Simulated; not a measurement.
**Two runs on W**

System: W (2 atoms in the cell).
Method of the first run: DFT, PBEsol, all-electron LAPW, scalar-relativistic, no spin polarisation.

The structure was built on a prototype by a generator; it need not be a known phase. Text and figures count atoms from 1; the logs count them from 0 in places.

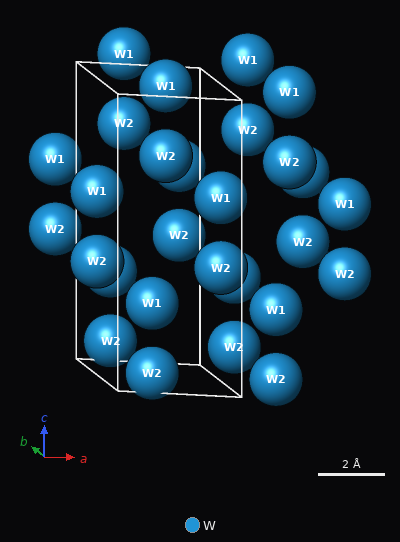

**Figure 1.** The structure as given in the input (spheres-only view of the cell 3 times as large as that of the calculation, set on its symmetry axes, repeated 2 × 2 × 1, seen slightly off an axis; atoms are numbered from 1 in the order of the input). An atom can appear more than once, as a periodic image.

The input, the first run:
```yaml
crystal:
  lattice:
    - [0.0, 2.7225927735, 2.7225927735]
    - [2.7225927735, 0.0, 2.7225927735]
    - [2.7225927735, 2.7225927735, 0.0]
  atoms:
    - { symbol: W, position: [-0.1475, -0.1175, -0.1175] }
    - { symbol: W, position: [0.1475, 0.1175, 0.1175] }
kpoints:
  mp_grid: { grid: [10, 10, 10] }
scf:
  occupations: { method: fermi_dirac, width: 0.05 }
hamiltonian:
  xc: pbesol
  pseudopotentials: { kind: all_electron, lapw: { basis_error: 0.001 } }
output:
  forces: true
  stress: true
  eigenvalues: true
  populations: true
```

Command:
```bash
dft run input.yaml --threads 1 --pin off --max-ram 2048MiB --backend cpu --events-out ev --progress --plain --runs-dir out
```

Hardware: 1 thread of Intel Xeon (Sapphire Rapids), 32 GiB of memory available, shared host.

Output, shortened to warnings, some set-up lines, iterations and results (the first run):
```
Basis set: ecut = 499.34896765719003 eV, 965 PW (Γ), exchange–correlation at level 2
Symmetry: 12 space group operations
k-points: 116 of 1000
Initial density: superposition of atomic densities (chi_scale 0.1, normalization cell)
[...]
SCF iter   1: F=—  HF=-878142.046719 eV  |F-HF|=—  |Δ(HF+E_count)|=         —  Δρ=5.15e-2  dr2=1.15e0  ethr=1.25e-3  ⟨swp⟩=2.0  Hψ=39464  notcnv=0
SCF iter   2: F=—  HF=-878141.713029 eV  |F-HF|=—  |Δ(HF+E_count)|=   3.34e-1  Δρ=1.53e-2  dr2=6.12e-2  ethr=6.65e-5  ⟨swp⟩=2.0  Hψ=33513  notcnv=0
SCF iter   3: F=—  HF=-878141.740322 eV  |F-HF|=—  |Δ(HF+E_count)|=   2.73e-2  Δρ=3.60e-3  dr2=4.41e-3  ethr=6.65e-5  ⟨swp⟩=2.4  Hψ=20246  notcnv=0
SCF iter   4: F=—  HF=-878141.627151 eV  |F-HF|=—  |Δ(HF+E_count)|=   1.13e-1  Δρ=2.46e-3  dr2=1.43e-3  ethr=4.80e-6  ⟨swp⟩=3.0  Hψ=20499  notcnv=0
SCF iter   5: F=—  HF=-878141.626827 eV  |F-HF|=—  |Δ(HF+E_count)|=         —  Δρ=6.58e-4  dr2=1.03e-4  ethr=1.55e-6  ⟨swp⟩=2.0  Hψ=19091  notcnv=0
SCF iter   6: F=—  HF=-878141.626821 eV  |F-HF|=—  |Δ(HF+E_count)|=   5.78e-6  Δρ=1.20e-4  dr2=3.83e-6  ethr=1.12e-7  ⟨swp⟩=2.0  Hψ=19093  notcnv=0
SCF iter   7: F=—  HF=-878141.626822 eV  |F-HF|=—  |Δ(HF+E_count)|=   7.09e-7  Δρ=3.66e-5  dr2=1.89e-7  ethr=4.16e-9  ⟨swp⟩=2.0  Hψ=19092  notcnv=0
SCF iter   8: F=-878141.626822 eV  HF=-878141.626822 eV  |F-HF|=3.55e-8  |Δ(HF+E_count)|=   1.93e-7  Δρ=6.90e-6  dr2=1.30e-8  ethr=2.05e-10  ⟨swp⟩=3.0  Hψ=19511  notcnv=0
SCF 1 converged in 8 iterations: F = -878141.626822 eV  dr2 = 1.30e-8
SCF converged after 8 iterations
Free energy (F): -878141.626822 eV
Harris-Foulkes:  -878141.626822 eV  (|F-HF|=3.55e-8)
Internal energy: -878141.611316 eV  (E = F + TS)
E sigma→0 (E₀):  -878141.619069 eV
Entropy (-TS):   -0.015506 eV (-7.753 meV/atom)
Fermi energy:    21.175177 eV
--- Per-component energies (eV) ---
  E_band       = -11451.496482
  E_kinetic    = 983409.857245
  E_xc         = -17410.155696
  E_electrostatic = -1844141.312865  (all electrons and nuclei)
  E_smearing   = -0.015506  (= −TS)
  E_closure    = 0.000000  (closes the sum)
  E_atoms      = -878123.424370  (free atoms, spherical and without spin; not in F)
  Σ components = -878141.626822   (vs F -878141.626822, Δ=0.00e0)
  Basis errors (estimates in eV, not in F): energy 4.4e-4 per atom: plane waves 4.1e-4 (2.4e-4 summed), levels above the bands 6.5e-126, relativity 2.9e-8, radial functions 3.7e-5, core shells 2.1e-10; eigenvalues (radial functions only) 3.3e-7; not estimated: angular momenta, meshes, grids; target …
--- Forces (eV/Å), atoms counted from 1 ---
  atom   1  W     -1.14020227     1.14020227     1.14020227
  atom   2  W      1.14020227    -1.14020227    -1.14020227
  max |Σ_I F_I| component: 4.44e-16 eV/Å
--- Stress (GPa, compression-positive) ---
       30.175699      -9.459760      -9.459760
       -9.459760      30.175699       9.459760
       -9.459760       9.459760      30.175699
  P = ⅓ Tr σ = 30.1757 GPa (301.757 kbar)
--- Löwdin populations: 2 sites ---
  site symbol       q [e]
     0      W     73.9628
     1      W     73.9628
  spilling = 0.000503 (of n_electrons = 148.000000)
```

The input of the second run differs as follows (lines with − go, lines with + come):
```diff
-  pseudopotentials: { kind: all_electron, lapw: { basis_error: 0.001 } }
+  pseudopotentials: { kind: paw }
```

How does the second run compare with the first run?

The total energies belong to different models, so their difference says nothing on which is more stable or more accurate. The pressure goes from 30.18 to 30.34 GPa. The SCF takes 6 iterations against 8. The plane waves at Γ go from 965 to 749. On the same kind of shared host the second run took about 0.043 times as long. The two runs start from different initial densities, which also moves the count.

Output, shortened to warnings, some set-up lines, iterations and results (the second run):
```
Basis set: ecut = 420 eV, 749 PW (Γ), exchange–correlation on 54×54×54 points (8 copies of the dense FFT grid, shifted against one another)
Symmetry: 12 space group operations
k-points: 116 of 1000
Initial density: superposition of atomic densities (neutral atoms: chi_scale 0, normalization atom), corrected by the library's trained network
[...]
SCF iter   1: F=—  HF=-20506.780470 eV  |F-HF|=—  |Δ(HF+E_count)|=         —  Δρ=8.85e-3  dr2=1.46e-2  ethr=1.77e-3  ⟨swp⟩=5.3  Hψ=10151  notcnv=0
SCF iter   2: F=—  HF=-20506.779032 eV  |F-HF|=—  |Δ(HF+E_count)|=   1.44e-3  Δρ=4.64e-3  dr2=4.10e-3  ethr=5.20e-5  ⟨swp⟩=1.2  Hψ=3100  notcnv=0
SCF iter   3: F=—  HF=-20506.778921 eV  |F-HF|=—  |Δ(HF+E_count)|=   1.12e-4  Δρ=4.96e-4  dr2=1.10e-4  ethr=1.46e-5  ⟨swp⟩=2.9  Hψ=3536  notcnv=0
SCF iter   4: F=—  HF=-20506.778924 eV  |F-HF|=—  |Δ(HF+E_count)|=   3.61e-6  Δρ=1.15e-4  dr2=7.02e-6  ethr=3.92e-7  ⟨swp⟩=2.1  Hψ=2420  notcnv=0
SCF iter   5: F=—  HF=-20506.778922 eV  |F-HF|=—  |Δ(HF+E_count)|=   2.52e-6  Δρ=2.81e-5  dr2=3.90e-7  ethr=2.51e-8  ⟨swp⟩=2.4  Hψ=2691  notcnv=0
SCF iter   6: F=-20506.778922 eV  HF=-20506.778922 eV  |F-HF|=4.00e-9  |Δ(HF+E_count)|=   2.55e-9  Δρ=7.25e-6  dr2=1.94e-8  ethr=3.57e-10  ⟨swp⟩=5.4  Hψ=7769  notcnv=0
SCF 1 converged in 6 iterations: F = -20506.778922 eV  dr2 = 1.94e-8
SCF converged after 6 iterations
Free energy (F): -20506.778922 eV
Harris-Foulkes:  -20506.778922 eV  (|F-HF|=4.00e-9)
Internal energy: -20506.763474 eV  (E = F + TS)
E sigma→0 (E₀):  -20506.771198 eV
Entropy (-TS):   -0.015448 eV (-7.724 meV/atom)
Fermi energy:    16.053918 eV
--- Per-component energies (eV) ---
  E_band       = -316.825936
  E_kinetic    = 907.737785
  E_local      = -1971.802027  (includes V_loc(G=0)·N_el)
  E_nonlocal   = 19.762730
  E_hartree    = 730.326929
  E_xc         = -528.892957
  E_vxc        = -475.518621  (∫ρ·V_xc dr)
  E_paw        = -16875.756327  (= ΣΔE_a)
  E_vpaw       = -257.662440  (= ΣTr[D̂ρ^β])
  E_aug_tail   = -0.000126  (compensation charges beyond the density's cutoff)
  E_ewald      = -2788.583065
  E_core_change = 0.443584  (= ΣΔE_core)
  E_smearing   = -0.015448  (= −TS)
  E_closure    = 0.000000  (closes the sum)
  Σ components = -20506.778922   (vs F -20506.778922, Δ=0.00e0)
--- Forces (eV/Å), atoms counted from 1 ---
  atom   1  W     -1.14281230     1.14281230     1.14281230
  atom   2  W      1.14281230    -1.14281230    -1.14281230
  max |Σ_I F_I| component: 2.22e-16 eV/Å
--- Stress (GPa, compression-positive) ---
       30.335005      -9.467301      -9.467301
       -9.467301      30.335005       9.467301
       -9.467301       9.467301      30.335005
  P = ⅓ Tr σ = 30.3350 GPa (303.350 kbar)
--- Löwdin populations: 2 sites ---
  site symbol       q [e]
     0      W     13.9622
     1      W     13.9622
  spilling = 0.002697 (of n_electrons = 28.000000)
```

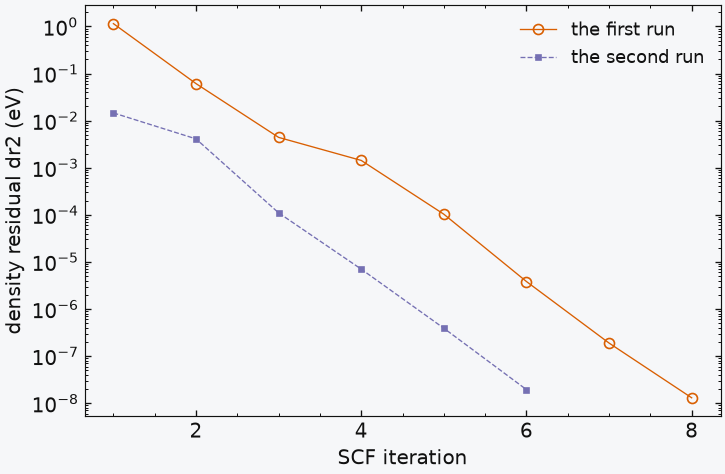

**Figure 2.** Convergence of the two runs: density residual dr2 against the SCF iteration. The first run takes 8 iterations in all, and the second run takes 6.

The two runs side by side:

| quantity | the first run | the second run |
| --- | --- | --- |
| outcome | converged | converged |
| free energy per atom (eV) | −439070.8134 | −10253.3895 |
| energy per atom, smearing taken to zero (eV) | −439070.8095 | −10253.3856 |
| pressure (GPa) | 30.18 | 30.34 |
| largest force (eV/Å) | 1.975 | 1.979 |
| SCF iterations | 8 | 6 |
| irreducible k-points | 116 | 116 |
| plane waves at Γ | 965 | 749 |
| wall time (shared host) | 79 s | 3.4 s |

For both runs: Spin–orbit coupling is left out, which matters for W. The cell is under a pressure of 30 GPa at this level, so it is not at its volume of zero pressure.
